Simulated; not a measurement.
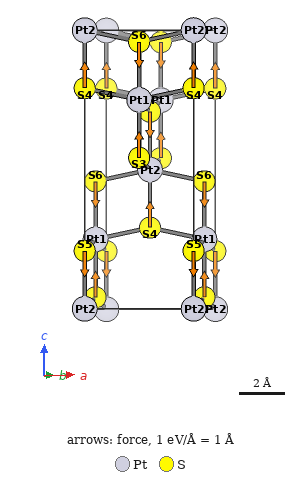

Starting geometry of a crystal of PtS$_{2}$ (built on the anatase type) with the computed forces as orange arrows. A ball-and-stick model of the conventional cell (2 times the calculation's cell), seen from a free direction. Lengths and directions refer to the drawn axes.

Theory: DFT, PBE, plane waves, PAW. Settings: plane-wave cutoff 420 eV; k-point mesh 6 × 6 × 6; occupations fermi dirac; smearing width 0.02 eV; no spin polarisation; cell and atoms relaxed; force threshold 0.005 eV/Å.

### What follows when this structure is relaxed?

It isn't relaxed: the largest force vector, on S atoms, is 1.20 eV/Å. The atoms end up moving mostly along the starting forces (cosine between the two patterns 1.00). The largest moves relative to the cell, 0.12 Å, are those of S3, S4, S5 and S6. S6 goes along −c. Pt stays in place. Cell: a = b 4.947 → 4.716 Å (−4.7 %), c 12.416 → 11.863 Å (−4.5 %). Volume −13.2 %. Some distances before and after: S3–S5 3.220 → 2.919 Å, Pt1–S3 2.583 → 2.343 Å, Pt1–S4 2.528 → 2.439 Å. Bond angles that change, for instance: Pt2–S6–Pt2 156.2° → 150.4°, S3–Pt2–S3 156.2° → 150.4°, Pt1–S6–Pt2 101.9° → 104.8°. The space group stays I4_1/amd (No. 141). After 8 accepted moves (10 points after the start) the energy has fallen by 1.225 eV per cell of the calculation. The largest force component goes from 1.2 to 0.00074 eV/Å. The pressure goes from −11.43 to 0.02 GPa. The line search rejected the trial step at point 5 of the run, counted from 0. The SCF was repeated once at an unchanged geometry on a basis and grid sized afresh for the cell, which shifted the energy by 2.9 meV per cell of the calculation at most.

Cost: the PBE relaxation behind this (6 atoms in its input) needed 28 s on 2 threads of AMD EPYC 7R13 (Zen 3), with a peak memory of 0.71 GiB. Launch command: `dft run input.yaml --threads 2 --pin off --max-ram 20275MiB --backend cpu --events-out ev --progress --plain --runs-dir out`. The host was shared, and the program was a development build.
